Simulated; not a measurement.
A series of calculations on Al31N33

## 1. Relaxation

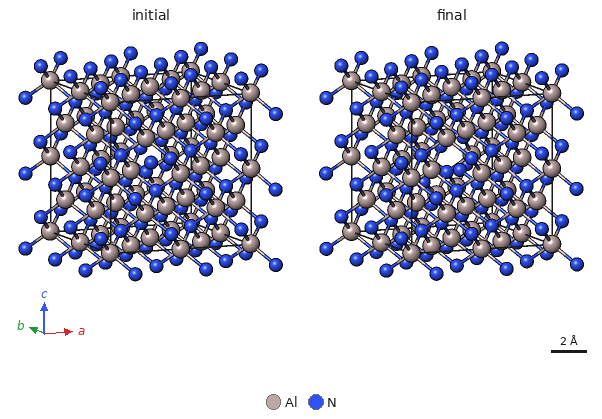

The structure of a defect cell of composition Al31N33 (cell charge −1) before (left) and after (right) a relaxation, at one scale.

Style: ball-and-stick. Shown: the cell of the calculation (origin shifted), slightly off an axis.

All numbers below come from DFT, PBEsol, PAW, plane waves. Settings: plane-wave cutoff 420 eV; k-point mesh 1 × 1 × 1; mesh shifted by (0.25, 0.25, 0.25); collinear spin; atoms relaxed in a fixed cell; force threshold 0.03 eV/Å; at most 80 steps.

> What changed between the two?

The atom that moves furthest is an N atom (0.62 Å along [3 −1 −3]). By element the largest moves are N 0.62 Å, Al 0.11 Å. The cell doesn't change. Near-neighbour distances that change, for instance: N–N 1.916 → 2.558 Å, N–N 1.875 → 1.334 Å, N–N 1.906 → 2.307 Å, N–N 1.907 → 2.272 Å. New near contacts form, among them: N–N (1.87 → 1.33 Å). Among the angles between lasting bonds that change: N–Al–N 110.8° → 103.6°, N–Al–N 112.3° → 105.2°, Al–N–Al 108.2° → 114.8°. After 13 geometry steps the energy has fallen by 2.293 eV per cell of the calculation. Largest force component: 2.1 eV/Å at the start, 0.015 eV/Å at the end. Cost: 2.6 min on 7 threads of Arm Neoverse-V2, peak memory 1.8 GiB.

Limits of the set-up: the cell is charged, on a uniform background, and energies carry no finite-size correction.

## 2. Relaxation

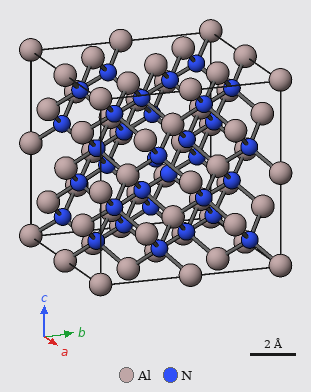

Starting structure of a defect cell of composition Al31N33 (cell charge −2). Style: ball-and-stick. Shown: the cell of the calculation (origin shifted), slightly off an axis.

Level of theory: DFT, PBEsol, PAW, plane waves.

Set-up: plane-wave cutoff 420 eV; k-point mesh 1 × 1 × 1; mesh shifted by (0.25, 0.25, 0.25); no spin polarisation; atoms relaxed in a fixed cell; force threshold 0.03 eV/Å; at most 80 steps.

```xyz
64
Lattice="8.7554 0.0000 0.0000 0.0000 8.7554 0.0000 0.0000 0.0000 8.7554" Properties=species:S:1:pos:R:3 pbc="T T T"
Al    8.7407    0.0128    0.0200
Al    0.0082    0.0081    4.3835
Al    8.7422    4.3892    0.0150
Al    0.0061    4.3969    4.3981
Al    4.3711    8.7414    8.7425
Al    4.3801    0.0214    4.3613
Al    4.3448    4.4124    0.0093
Al    2.2018    2.1790    0.0216
Al    2.2107    2.1715    4.3687
Al    2.1808    6.5806    0.0176
Al    2.2073    6.5461    4.3816
Al    6.5988    2.1930    8.7318
Al    6.5481    2.1903    4.3746
Al    6.5737    6.5541    8.7497
Al    6.5280    6.5809    4.3502
Al    2.1777    0.0142    2.1801
Al    2.2070    0.0030    6.5567
Al    2.1834    4.3817    2.1774
Al    2.1873    4.3479    6.5712
Al    6.5632    8.7520    2.2397
Al    6.5519    8.7323    6.6105
Al    6.5713    4.3844    2.1895
Al    6.5673    4.3639    6.5492
Al    0.0287    2.2360    2.1875
Al    8.7435    2.1926    6.5910
Al    8.7453    6.5509    2.1784
Al    8.7545    6.5753    6.6064
Al    4.4147    2.2154    2.1543
Al    4.3940    2.1819    6.5431
Al    4.3804    6.5697    2.2240
Al    4.3499    6.5858    6.5276
N     4.4011    4.3827    4.3637
N     1.1185    1.1224    1.0839
N     1.1104    1.0907    5.4734
N     1.0805    5.4272    1.1169
N     1.0756    5.5041    5.4738
N     5.4654    1.0742    1.1006
N     5.4602    1.0992    5.4713
N     5.4721    5.4566    1.0910
N     5.5214    5.4671    5.4614
N     3.2959    3.2622    1.0857
N     3.2747    3.2776    5.4503
N     3.2993    7.6124    1.0801
N     3.2678    7.6496    5.4761
N     7.6763    3.2905    1.1033
N     7.6358    3.2601    5.4736
N     7.6921    7.6783    1.0651
N     7.6614    7.6682    5.4389
N     3.2827    1.0722    3.2843
N     3.3358    1.1130    7.6528
N     3.2776    5.4511    3.2559
N     3.3127    5.4985    7.6724
N     7.6716    1.1003    3.2740
N     7.6672    1.1043    7.6770
N     7.6432    5.4627    3.2680
N     7.6438    5.4720    7.6784
N     1.1082    3.2875    3.3140
N     1.1090    3.3361    7.6693
N     1.0778    7.6790    3.2501
N     1.0733    7.6443    7.6406
N     5.4862    3.3007    3.2838
N     5.4997    3.2660    7.6273
N     5.4880    7.6658    3.2867
N     5.4944    7.6616    7.6481
```

Q: Where does the relaxation end?

A: The largest move is that of N32, 0.81 Å along [3 1 −3]. Largest moves by element: N 0.81 Å, Al 0.09 Å. The lattice vectors keep their values. Near-neighbour distances that change, for instance: N32–N42 1.916 → 2.886 Å, Al22–N32 3.072 → 2.262 Å, N32–N61 1.875 → 1.456 Å, N32–N51 1.906 → 2.263 Å. New near contacts form, among them: Al22–N32 (3.07 → 2.26 Å), N32–N61 (1.87 → 1.46 Å). Bond angles that change, for instance: N39–Al30–N51 108.1° → 116.7°, N35–Al18–N51 110.8° → 102.6°, N43–Al30–N51 109.0° → 100.9°. The energy falls by 3.792 eV per cell of the calculation in 10 geometry steps. The largest force component goes from 1.2 to 0.02 eV/Å.

History of the run:

| step | E − E(0), meV/atom | largest force component, eV/Å |
| --- | --- | --- |
| 0 | 0.00 | 1.2437 |
| 1 | -12.53 | 2.4342 |
| 2 | -30.08 | 3.1489 |
| 3 | -43.25 | 1.8946 |
| 4 | -52.75 | 0.9439 |
| 5 | -57.77 | 0.6532 |
| 6 | -58.86 | 0.2069 |
| 7 | -58.92 | 0.2668 |
| 8 | -59.20 | 0.1019 |
| 9 | -59.25 | 0.0384 |
| 10 | -59.25 | 0.0200 |

The end point in the same view:

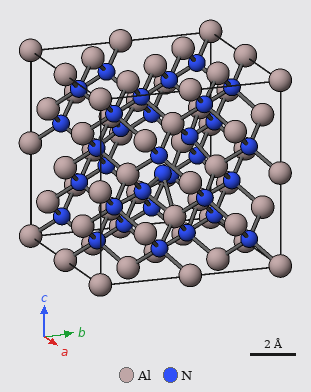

Limits of the set-up: the cell is charged, on a uniform background, and energies carry no finite-size correction.

## 3. Defect

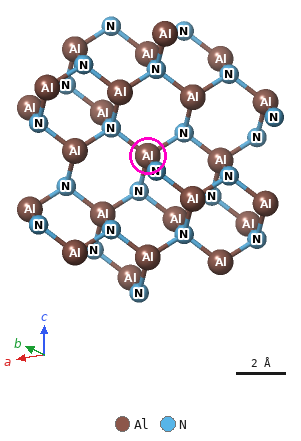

Perfect AlN. A ball-and-stick model of the atoms within 6.0 Å of one point, in a slice 4.2 Å thick across the line of sight, seen from a free direction.

All numbers below come from DFT, PBEsol, PAW, plane waves. Set-up: plane-wave cutoff 420 eV; k-point mesh 1 × 1 × 1; mesh shifted by (0.25, 0.25, 0.25); collinear spin. Fermi-Dirac smearing of 0.01 eV. A uniform background neutralises the charged cell. The axes drawn are those of the host's conventional cell.

An aluminium atom is replaced by nitrogen at the ringed place, in charge state −1. The supercell has 64 sites, and the atoms are relaxed at the host's cell.

Question: Predict the relaxed surroundings of the defect.

Answer: In the host the Al atom has 4 N at 1.90 Å; the N atom ends with 1 N at 1.33 Å. Of the host's atoms, a nitrogen atom moves furthest from its site, by 0.24 Å. The N atom itself moves about 0.65 Å from where it was put, the exact value depending on how a shift of the host is counted. The cell's net moment is 1.00 μB.

The relaxed defect, seen from the same direction:

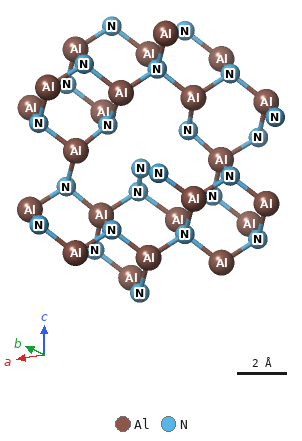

Limits of the set-up: the cell is charged, on a uniform background, and energies carry no finite-size correction.
